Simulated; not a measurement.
# Single-point calculation of B₄N₄O (part 2 of 2)

The same run, continued: B₄N₄O (slab, 9 atoms in the cell); DFT, PBE, dispersion d3bj, plane waves, PAW, PAW set soft_1, spin-polarised; cutoff 420 eV, 6×6×1 k-mesh, Gaussian smearing of 0.05 eV, collinear spins.

Geometry of the input (Å; fractional positions):
```
5.0164  0.0000  0.0000
-2.5082  4.3443  0.0000
0.0000  0.0000  15.5000
B  0.1667  0.3333  0.2581
B  0.1667  0.8333  0.2581
B  0.6667  0.3333  0.2581
B  0.6667  0.8333  0.2581
N  0.3333  0.1667  0.2581
N  0.3333  0.6667  0.2581
N  0.8333  0.1667  0.2581
N  0.8333  0.6667  0.2581
O  0.5000  0.5000  0.4048
```

## What the program printed, continued
```
SCF iter   1: F=—  HF=-2744.368949 eV  |F-HF|=—  |Δ(HF+E_count)|=         —  Δρ=5.32e-2 (↑4.85e-2 ↓5.32e-2)  dr2=6.92e1  dr2_m=7.29e-2  M=2.032 μB ∫|m|=2.737 μB  β_m=1.00  ethr=3.10e-3  p=-0.619 e·Å  D=-3.32e-1 V/Å  ΔV_dip=5.14 eV  dr2_dipole=6.21e0  V_vac-E_F(+/−)=8.59/3.45 eV  ⟨swp⟩=8.9  Hψ=2536  notcnv=0  defer=1
efield: sawtooth ramp at fractional position 0.8115 (placed from the atoms, in the widest stretch of the axis that holds none; the zero of the levels goes with the place), width 0.0400; the density the first Hamiltonian is built on has a dipole p = -0.619 e·Å; the dipole correction subtracts the counter field D = -3.32e-1 V/Å, which shifts the + side's vacuum level by +5.14 eV against the − side's; the planar-averaged density in the ramp window peaks in size at 3.3e-6 e/Å³
preconditioner: auto → Resta (q_TF=auto, 1.896 Å⁻¹)  ε∞=1.7  [insulator: Δε(μ)=0.234 eV  Ē_g=13.188 eV  σ=0.050 eV  W_gap=0.78  n_scr=50 (ndim 8)  ℏωp=11.1 eV  f_vac=0.672  D(μ)=1.34/eV (n_scr^D=4)  ε∞_Penn≈1.7  vacuum switching on, ρ_ref=1.3e-2 e/Å³]
spin=Collinear: Resta preconditioning applied to the charge; magnetization (m = ρ↑ − ρ↓) channel mixes plain (no charge-response kernel on spin).
SCF iter   2: F=—  HF=-2737.191883 eV  |F-HF|=—  |Δ(HF+E_count)|=    7.18e0  Δρ=3.05e-2 (↑3.05e-2 ↓3.01e-2)  dr2=1.57e1  dr2_m=1.99e-2  M=2.000 μB ∫|m|=2.352 μB  β_m=0.10  ethr=3.10e-3  p=-0.296 e·Å  D=-1.59e-1 V/Å  ΔV_dip=2.46 eV  dr2_dipole=3.06e-1  V_vac-E_F(+/−)=7.28/4.82 eV  ⟨swp⟩=3.4  Hψ=911  notcnv=0  defer=53  κ⁻¹=1.0e0(r=1)
spin-set hold released at iteration 2 (site moments show no strong build): the magnetisation degrees of freedom join the quasi-Newton model from the next iteration; the mixer history was kept
SCF iter   3: F=—  HF=-2734.773993 eV  |F-HF|=—  |Δ(HF+E_count)|=    2.42e0  Δρ=2.29e-2 (↑2.29e-2 ↓2.25e-2)  dr2=7.90e0  dr2_m=3.42e-2  M=2.000 μB ∫|m|=2.152 μB  β_m=0.40  ethr=3.10e-3  p=-0.198 e·Å  D=-1.06e-1 V/Å  ΔV_dip=1.64 eV  dr2_dipole=6.74e-2  V_vac-E_F(+/−)=7.40/5.75 eV  ⟨swp⟩=2.4  Hψ=805  notcnv=0  defer=63  κ⁻¹=2.0e-2(r=2)
SCF iter   4: F=—  HF=-2732.768413 eV  |F-HF|=—  |Δ(HF+E_count)|=    2.01e0  Δρ=2.52e-2 (↑1.27e-2 ↓2.52e-2)  dr2=3.97e0  dr2_m=2.41e-1  M=1.890 μB ∫|m|=1.921 μB  β_m=0.40  ethr=3.10e-3  p=-0.031 e·Å  D=-1.64e-2 V/Å  ΔV_dip=0.25 eV  dr2_dipole=3.93e-1  V_vac-E_F(+/−)=7.40/7.15 eV  ⟨swp⟩=5.1  Hψ=1025  notcnv=0  defer=39  κ⁻¹=5.8e-4(r=3)
SCF iter   5: F=—  HF=-2732.594175 eV  |F-HF|=—  |Δ(HF+E_count)|=   1.74e-1  Δρ=1.22e-2 (↑1.09e-2 ↓1.22e-2)  dr2=1.19e0  dr2_m=5.59e-2  M=2.000 μB ∫|m|=2.043 μB  β_m=0.40  ethr=3.10e-3  p=-0.163 e·Å  D=-8.75e-2 V/Å  ΔV_dip=1.36 eV  dr2_dipole=3.01e-3  V_vac-E_F(+/−)=7.33/5.97 eV  ⟨swp⟩=2.6  Hψ=669  notcnv=0  defer=54  κ⁻¹=5.0e-4(r=4)
SCF iter   6: F=—  HF=-2732.365460 eV  |F-HF|=—  |Δ(HF+E_count)|=   2.29e-1  Δρ=1.13e-2 (↑8.07e-3 ↓1.13e-2)  dr2=6.82e-1  dr2_m=1.31e-1  M=2.000 μB ∫|m|=2.058 μB  β_m=0.40  ethr=3.10e-3  p=-0.237 e·Å  D=-1.27e-1 V/Å  ΔV_dip=1.97 eV  dr2_dipole=2.58e-2  V_vac-E_F(+/−)=7.06/5.09 eV  ⟨swp⟩=2.6  Hψ=647  notcnv=0  defer=52  κ⁻¹=3.0e-4(r=5)
SCF iter   7: F=—  HF=-2732.344299 eV  |F-HF|=—  |Δ(HF+E_count)|=   2.12e-2  Δρ=8.61e-3 (↑4.39e-3 ↓8.61e-3)  dr2=4.92e-1  dr2_m=5.86e-2  M=2.000 μB ∫|m|=2.069 μB  β_m=0.40  ethr=1.79e-3  p=-0.272 e·Å  D=-1.46e-1 V/Å  ΔV_dip=2.26 eV  dr2_dipole=4.34e-2  V_vac-E_F(+/−)=6.81/4.55 eV  ⟨swp⟩=3.0  Hψ=539  notcnv=0  defer=52  κ⁻¹=1.4e-4(r=6)
SCF iter   8: F=—  HF=-2732.287252 eV  |F-HF|=—  |Δ(HF+E_count)|=   5.70e-2  Δρ=2.92e-3 (↑2.92e-3 ↓2.65e-3)  dr2=1.28e-1  dr2_m=6.06e-4  M=2.000 μB ∫|m|=2.066 μB  β_m=0.40  ethr=1.29e-3  p=-0.236 e·Å  D=-1.26e-1 V/Å  ΔV_dip=1.96 eV  dr2_dipole=1.26e-2  V_vac-E_F(+/−)=6.80/4.84 eV  ⟨swp⟩=3.0  Hψ=560  notcnv=0  defer=44  κ⁻¹=1.3e-5(r=7)
SCF iter   9: F=—  HF=-2732.278116 eV  |F-HF|=—  |Δ(HF+E_count)|=   9.14e-3  Δρ=1.05e-3 (↑1.05e-3 ↓1.05e-3)  dr2=8.14e-3  dr2_m=9.53e-4  M=2.000 μB ∫|m|=2.060 μB  β_m=0.40  ethr=3.38e-4  p=-0.211 e·Å  D=-1.13e-1 V/Å  ΔV_dip=1.75 eV  dr2_dipole=1.36e-5  V_vac-E_F(+/−)=6.90/5.15 eV  ⟨swp⟩=3.7  Hψ=683  notcnv=0  defer=38  κ⁻¹=3.1e-6(r=8)
SCF iter  10: F=—  HF=-2732.278421 eV  |F-HF|=—  |Δ(HF+E_count)|=   3.05e-4  Δρ=8.87e-4 (↑8.87e-4 ↓7.15e-4)  dr2=7.68e-3  dr2_m=2.27e-4  M=2.000 μB ∫|m|=2.056 μB  β_m=0.40  ethr=2.14e-5  p=-0.209 e·Å  D=-1.12e-1 V/Å  ΔV_dip=1.74 eV  dr2_dipole=4.95e-4  V_vac-E_F(+/−)=6.93/5.19 eV  ⟨swp⟩=2.1  Hψ=499  notcnv=0  defer=38  κ⁻¹=2.6e-6(r=8)
SCF iter  11: F=—  HF=-2732.280555 eV  |F-HF|=—  |Δ(HF+E_count)|=   2.13e-3  Δρ=1.20e-3 (↑4.53e-4 ↓1.20e-3)  dr2=1.22e-2  dr2_m=8.40e-4  M=2.000 μB ∫|m|=2.058 μB  β_m=0.40  ethr=2.02e-5  p=-0.221 e·Å  D=-1.19e-1 V/Å  ΔV_dip=1.84 eV  dr2_dipole=1.02e-3  V_vac-E_F(+/−)=6.90/5.06 eV  ⟨swp⟩=2.9  Hψ=677  notcnv=0  defer=38  κ⁻¹=5.6e-7(r=8)
SCF iter  12: F=—  HF=-2732.278836 eV  |F-HF|=—  |Δ(HF+E_count)|=   1.72e-3  Δρ=3.05e-4 (↑2.24e-4 ↓3.05e-4)  dr2=5.71e-4  dr2_m=5.05e-5  M=2.000 μB ∫|m|=2.055 μB  β_m=0.40  ethr=2.02e-5  p=-0.216 e·Å  D=-1.16e-1 V/Å  ΔV_dip=1.79 eV  dr2_dipole=1.47e-5  V_vac-E_F(+/−)=6.90/5.11 eV  ⟨swp⟩=2.3  Hψ=639  notcnv=0  defer=38  κ⁻¹=1.9e-6(r=8)
SCF iter  13: F=—  HF=-2732.278978 eV  |F-HF|=—  |Δ(HF+E_count)|=   1.42e-4  Δρ=1.81e-4 (↑1.13e-4 ↓1.81e-4)  dr2=2.44e-4  dr2_m=3.90e-5  M=2.000 μB ∫|m|=2.054 μB  β_m=0.40  ethr=1.50e-6  p=-0.216 e·Å  D=-1.16e-1 V/Å  ΔV_dip=1.80 eV  dr2_dipole=3.32e-5  V_vac-E_F(+/−)=6.90/5.10 eV  ⟨swp⟩=2.0  Hψ=669  notcnv=0  defer=38  κ⁻¹=1.5e-5(r=8)
SCF iter  14: F=—  HF=-2732.278952 eV  |F-HF|=—  |Δ(HF+E_count)|=   2.60e-5  Δρ=8.52e-5 (↑4.67e-5 ↓8.52e-5)  dr2=8.17e-5  dr2_m=7.08e-6  M=2.000 μB ∫|m|=2.055 μB  β_m=0.40  ethr=6.41e-7  p=-0.215 e·Å  D=-1.15e-1 V/Å  ΔV_dip=1.79 eV  dr2_dipole=1.33e-5  V_vac-E_F(+/−)=6.90/5.11 eV  ⟨swp⟩=2.6  Hψ=674  notcnv=0  defer=38  κ⁻¹=3.4e-6(r=8)
SCF iter  15: F=—  HF=-2732.278955 eV  |F-HF|=—  |Δ(HF+E_count)|=   2.90e-6  Δρ=8.23e-5 (↑2.94e-5 ↓8.23e-5)  dr2=5.34e-5  dr2_m=4.83e-6  M=2.000 μB ∫|m|=2.055 μB  β_m=0.40  ethr=2.15e-7  p=-0.215 e·Å  D=-1.15e-1 V/Å  ΔV_dip=1.78 eV  dr2_dipole=7.07e-6  V_vac-E_F(+/−)=6.89/5.11 eV  ⟨swp⟩=1.5  Hψ=513  notcnv=0  defer=38  κ⁻¹=5.1e-7(r=8)
SCF iter  16: F=—  HF=-2732.278958 eV  |F-HF|=—  |Δ(HF+E_count)|=   3.28e-6  Δρ=6.73e-5 (↑2.46e-5 ↓6.73e-5)  dr2=3.77e-5  dr2_m=2.64e-6  M=2.000 μB ∫|m|=2.055 μB  β_m=0.40  ethr=1.41e-7  p=-0.213 e·Å  D=-1.14e-1 V/Å  ΔV_dip=1.77 eV  dr2_dipole=4.66e-6  V_vac-E_F(+/−)=6.89/5.12 eV  ⟨swp⟩=2.6  Hψ=567  notcnv=0  defer=38  κ⁻¹=1.3e-6(r=8)
SCF iter  17: F=—  HF=-2732.278954 eV  |F-HF|=—  |Δ(HF+E_count)|=   3.80e-6  Δρ=3.07e-5 (↑2.15e-5 ↓3.07e-5)  dr2=9.30e-6  dr2_m=3.46e-7  M=2.000 μB ∫|m|=2.055 μB  β_m=0.40  ethr=9.92e-8  p=-0.214 e·Å  D=-1.14e-1 V/Å  ΔV_dip=1.77 eV  dr2_dipole=8.91e-7  V_vac-E_F(+/−)=6.89/5.12 eV  ⟨swp⟩=1.0  Hψ=378  notcnv=0  defer=38  κ⁻¹=2.5e-6(r=8)
SCF iter  18: F=—  HF=-2732.278953 eV  |F-HF|=—  |Δ(HF+E_count)|=   1.06e-6  Δρ=7.63e-6 (↑7.22e-6 ↓7.63e-6)  dr2=3.20e-7  dr2_m=5.80e-8  M=2.000 μB ∫|m|=2.055 μB  β_m=0.40  ethr=2.45e-8  p=-0.214 e·Å  D=-1.15e-1 V/Å  ΔV_dip=1.78 eV  dr2_dipole=4.13e-8  V_vac-E_F(+/−)=6.89/5.12 eV  ⟨swp⟩=2.7  Hψ=649  notcnv=0  defer=38  κ⁻¹=3.7e-6(r=8)
SCF iter  19: F=—  HF=-2732.278953 eV  |F-HF|=—  |Δ(HF+E_count)|=   8.69e-8  Δρ=6.06e-6 (↑5.56e-6 ↓6.06e-6)  dr2=1.23e-7  dr2_m=3.47e-8  M=2.000 μB ∫|m|=2.055 μB  β_m=0.40  ethr=8.43e-10  p=-0.214 e·Å  D=-1.15e-1 V/Å  ΔV_dip=1.78 eV  dr2_dipole=6.61e-9  V_vac-E_F(+/−)=6.89/5.12 eV  ⟨swp⟩=2.6  Hψ=589  notcnv=0  defer=38  κ⁻¹=7.8e-7(r=8)
SCF iter  20: F=-2732.278953 eV  HF=-2732.278953 eV  |F-HF|=5.17e-9  |Δ(HF+E_count)|=   1.10e-7  Δρ=2.23e-6 (↑2.23e-6 ↓2.11e-6)  dr2=3.15e-8  dr2_m=5.90e-9  M=2.000 μB ∫|m|=2.055 μB  ethr=2.63e-10  p=-0.214 e·Å  D=-1.15e-1 V/Å  ΔV_dip=1.78 eV  dr2_dipole=2.32e-9  V_vac-E_F(+/−)=6.89/5.12 eV  ⟨swp⟩=18.3  Hψ=2924  notcnv=0
SCF 1 converged in 20 iterations: F = -2732.278953 eV  dr2 = 3.15e-8
  greatest PAW one-centre occupation: 0.893 electrons in one spin orbital (limit 2), on the O atom at site 8 (counted from 0), in its partial waves of l = 0
```

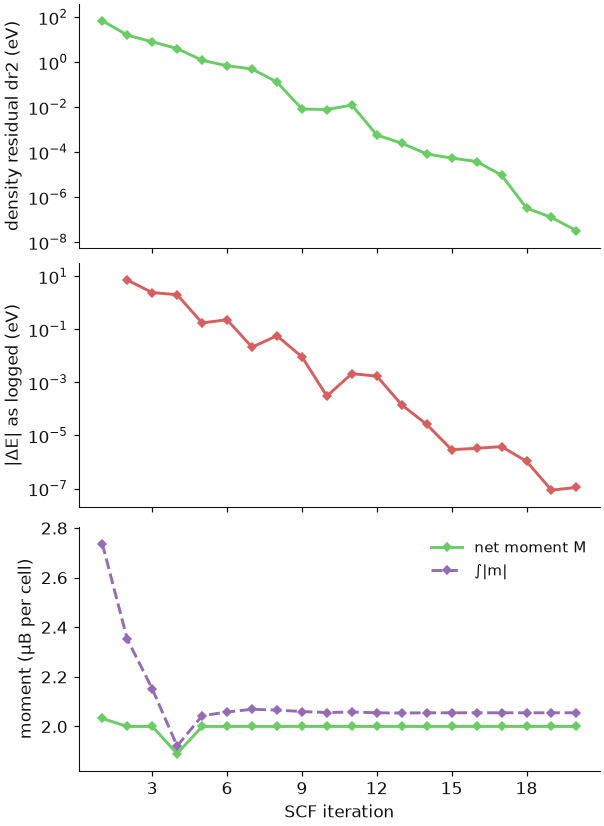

Convergence of the self-consistent field: density residual dr2, size of the energy change and magnetic moment against the SCF iteration. The residual falls almost steadily, with no more than small rises. The net moment starts and ends at 2.0 μB per cell.

```
this state was not tested for a lower state beside it, because the mixer in use, unlike msr1, does not test its closes by its own steps (another_mixer; see scf.mixing.algorithm and scf.lower_state_search)
SCF converged after 20 iterations
Magnetization: 2.0000 μB (20.0000 up, 18.0000 down)
Absolute magnetization: 2.0552 μB (∫|ρ↑−ρ↓|, with the PAW one-centre terms)
Spin contamination: 0.0083 ħ² per cell (⟨S²⟩ above its minimum at these occupations)
Per-site moments (μB) at R_I (Å): [(-0.000773360710343069, 0.5973401581156988), (-0.003221946946699492, 0.5973401581156986), (-0.0007733607103430576, 0.597340158115699), (-0.0007733607103430565, 0.5973401581156988), (0.04744320389337308, 0.5973401581156988), (0.04744320389337317, 0.5973401581156988), (0.002190424012647771, 0.5973401581156988), (0.04744320389337316, 0.5973401581156986), (1.689613183906026, 1.11245206559597)]
Free energy (F): -2732.278953 eV
Harris-Foulkes:  -2732.278953 eV  (|F-HF|=5.17e-9)
Internal energy: -2732.273932 eV  (E = F + TS)
E sigma→0 (E₀):  -2732.276443 eV
Entropy (-TS):   -0.005021 eV (-0.558 meV/atom)
Fermi energy:    -3.425173 eV
Dipole field:    D = -0.114674 V/Å  (p = -0.214064 e·Å, saw-weighted, corrected)
Work function:   Φ+ = 6.8923 eV   Φ− = 5.1148 eV
Levels:          The Fermi level and band energies are counted from a zero that moves with the ramp; work functions are not
--- Per-component energies (eV) ---
  E_band       = -420.626034
  E_kinetic    = 882.850089
  E_local      = -11584.438558  (includes V_loc(G=0)·N_el)
  E_nonlocal   = 226.323932
  E_hartree    = 5366.666272
  E_xc         = -435.171093
  E_vxc        = -539.100022  (∫ρ·V_xc dr)
  E_paw        = -989.076328  (= ΣΔE_a)
  E_vpaw       = -136.239005  (= ΣTr[D̂ρ^β])
  E_aug_tail   = 0.004343  (compensation charges beyond the density's cutoff)
  E_efield     = 0.012274  (sawtooth field / dipole correction)
  E_vefield    = -3.367079  (∫n·V_field dr)
  E_ewald      = 3801.270099
  E_disp       = -0.714961  (pairwise vdW)
  E_smearing   = -0.005021  (= −TS)
  E_closure    = -0.000000  (closes the sum)
  Σ components = -2732.278953   (vs F -2732.278953, Δ=0.00e0)
--- Forces (eV/Å), atoms counted from 1 ---
  atom   1  B     -0.19197819    -0.11083866     0.29053759
  atom   2  B     -0.00000000     0.00000000     0.16402341
  atom   3  B      0.19197819    -0.11083866     0.29053759
  atom   4  B     -0.00000000     0.22167732     0.29053759
  atom   5  N      0.00000000    -0.14845599    -0.27070338
  atom   6  N     -0.12856666     0.07422799    -0.27070338
  atom   7  N      0.00000000    -0.00000000    -0.21499544
  atom   8  N      0.12856666     0.07422799    -0.27070338
  atom   9  O      0.00000000     0.00000000    -0.00898564
  max |Σ_I F_I| component: 4.55e-4 eV/Å
--- Band table (eV; the first three rows and the last of 14) ---
  k-point 0 ↑: bands = ["-21.8722", "-21.0381", "-18.7686", "-18.7686", "-18.6242", "-13.0185", "-12.9640", "-12.9640", "-9.4008", "-8.2949", "-8.2539", "-8.2539", "-6.6825", "-6.0973", "-6.0973", "-5.4860", "-5.4860", "-4.9017", "-4.7779", "-4.7779", "0.8093", "0.8093", "0.8305", "1.0838", "2.5082", "2.9406", "4.6503", "5.1248", "5.6785"]
  k-point 1 ↑: bands = ["-21.7542", "-21.0272", "-19.0863", "-18.7985", "-18.6912", "-12.7744", "-12.7345", "-12.3992", "-9.2371", "-8.6342", "-8.6060", "-8.1255", "-6.7738", "-6.1406", "-6.1176", "-6.0278", "-5.7400", "-5.2451", "-4.8769", "-4.8108", "1.0162", "1.0378", "1.2235", "1.5788", "2.7455", "3.1557", "4.8379", "5.3331", "5.5228"]
  k-point 2 ↑: bands = ["-21.4538", "-20.9532", "-19.8277", "-18.8560", "-18.7562", "-12.1912", "-12.1436", "-10.9930", "-9.4511", "-9.4163", "-8.7597", "-7.7180", "-7.4693", "-7.1650", "-6.3761", "-6.3094", "-6.1426", "-5.6544", "-4.9940", "-4.8711", "1.4597", "1.4972", "1.8396", "3.0042", "3.4155", "3.7882", "4.4519", "5.3229", "5.8056"]
  k-point 6 ↓: bands = ["-20.2945", "-20.2248", "-20.1680", "-18.1231", "-18.0696", "-11.9774", "-11.2545", "-9.6243", "-9.6021", "-9.5968", "-8.0492", "-8.0070", "-8.0006", "-7.2452", "-7.2446", "-7.2049", "-4.2179", "-3.6162", "-3.3588", "-2.7265", "0.7255", "3.3837", "3.3874", "3.4034", "4.2923", "4.4227", "4.7070", "5.2467", "5.2842"]
```

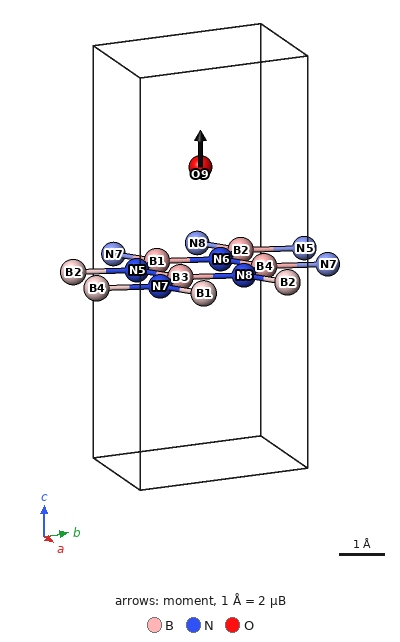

Magnetic moments of the sites as black arrows (ball-and-stick view of the cell of the calculation, with the vacuum cut short, seen slightly off an axis; neighbours outside the cell are drawn fainter; atoms are numbered from 1 in the order of the input); small moments hardly show. The run is collinear, so the axis drawn is arbitrary. Site moments: O9 (1.69 μB). They are counted near the atoms and needn't add up to the moment of the cell.

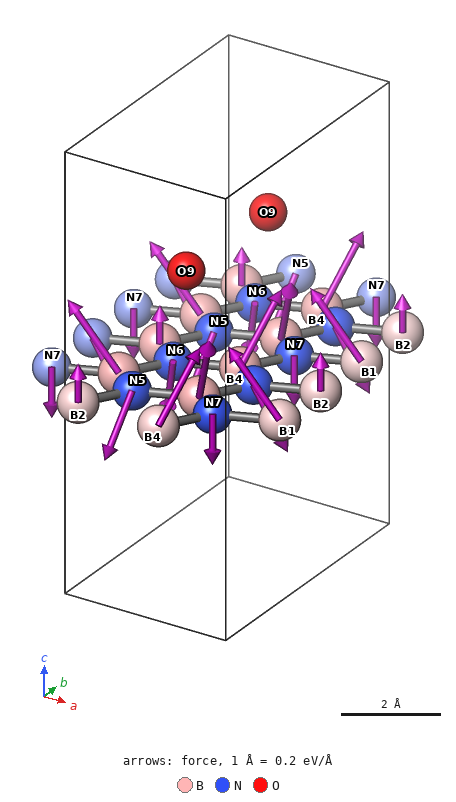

Forces on the atoms as pink arrows (ball-and-stick view of the 1 × 2 repeat of the cell, with the vacuum cut short, seen slightly off an axis; neighbours outside the cell are drawn fainter; atoms are numbered from 1 in the order of the input); the smallest are left out. The largest act on B1, B3, B4 (0.37 eV/Å); N5, N6, N8 (0.31 eV/Å); N7 (0.21 eV/Å); B2 (0.16 eV/Å). The geometry is not a stationary point of this energy.

## Results in brief

```tsv
quantity	value
outcome	converged
electrons treated	38
free energy	−2732.2790 eV
Fermi energy	−3.425 eV
gap on the k-point mesh	none (metallic)
net moment of the cell	2.00 μB
integrated absolute moment	2.06 μB
largest force (length of the vector)	0.365 eV/Å
hardware	1 thread of Intel Xeon @ 2.50GHz (Skylake/Cascade Lake), 32 GiB of memory available, shared host
wall time	19 s
peak memory	0.57 GiB
```

## Remarks

Settings noted for this run: scf.initial_density.chi_scale set to 0.1; scf.mixing.algorithm set to broyden; scf.mixing.beta set to 0.1; basis.ecutwfc removed. Warnings of the run: no lower state was ruled out.
